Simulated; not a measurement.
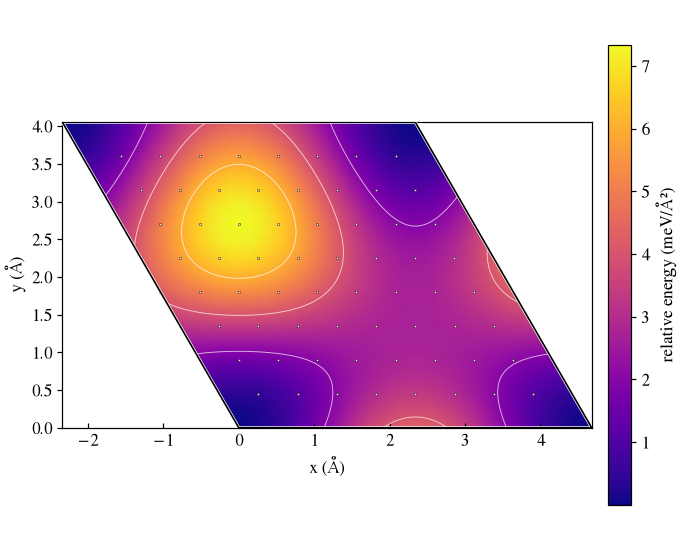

A bilayer of two CdTe sheets of the honeycomb type (4 atoms in the cell). The upper layer of a bilayer is slid over the lower one; relaxed at each slide: nothing; the origin of the map has Te4 above Cd1; the distance between the facing planes is held at 3.85 Å. Places are given modulo a cell vector. The map is drawn in real space over the plane of the slide. The grid has 9 × 9 points; 19 points were computed and 62 follow by symmetry. All energies are given in meV/Å² relative to the lowest grid point. At a held distance the lowest stacking need not be the one that binds best once the distance relaxes. Level of theory: DFT PBE+D3(BJ), scalar-relativistic, plane waves, PAW. Settings: cutoff 420 eV, k-mesh 6×6×1, gaussian smearing 0.05 eV, no spin polarisation.

The picture shows a smooth colour map with a few white contour lines, dots at the grid points, the outline of one cell of the plane. Between grid points the surface is interpolated.

The lowest grid point is at (0/9, 0/9) of the cell vectors. The highest grid point, (3/9, 6/9) of the cell vectors, lies 7.33 meV/Å² above the lowest. On the interpolated surface the easiest way out of the lowest well to its copy in the next cell or period passes a barrier of about 2.7 meV/Å². Facing atoms of the upper layer at the lowest point: Te above Cd; at the highest: Te above Te of a deeper plane.

The scan is repeated with relaxation at each point (the heights of all atoms); all else is set up alike. 

Question: What does this change do to the map?

Answer: The lowest place stays at (0/9, 0/9) of the cell vectors. The span from the lowest to the highest grid point grows from 7.33 to 14.82 meV/Å². In the new map: facing atoms of the upper layer at the lowest point: Te above Cd; at the highest: Te above Te of a deeper plane. The relaxed distance between the facing planes is 3.11 Å at the lowest and 3.88 Å at the highest point.

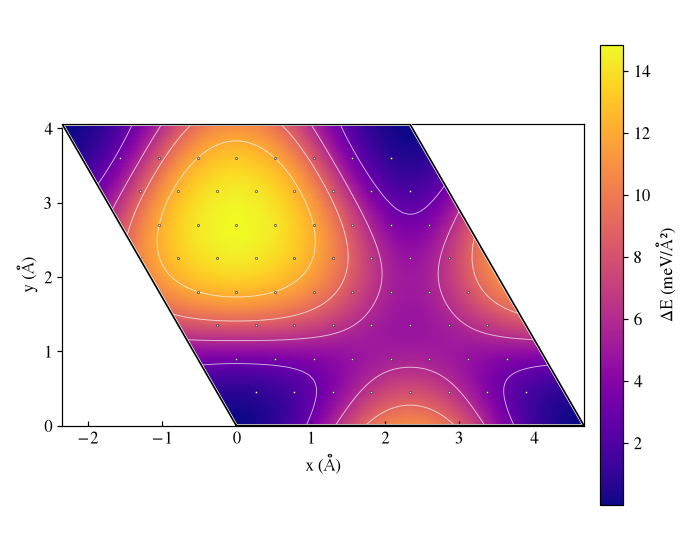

The map after the change, on a colour scale of its own. Drawn: a smooth colour map with a few white contour lines, dots at the grid points, the outline of one cell of the plane. Between grid points the surface is interpolated.

PAW datasets: the set soft_1.

Cost: of two timed runs behind this (inputs of 4 atoms), the shorter took 10 min of wall time and the longer 42 min, on one thread of Arm Neoverse V1. Launch command: `dft run input.yaml --threads 1 --pin off --max-ram 3072MiB --backend cpu --events-out ev --progress --plain --runs-dir out`. The hosts were shared with other jobs. The program was a development build.
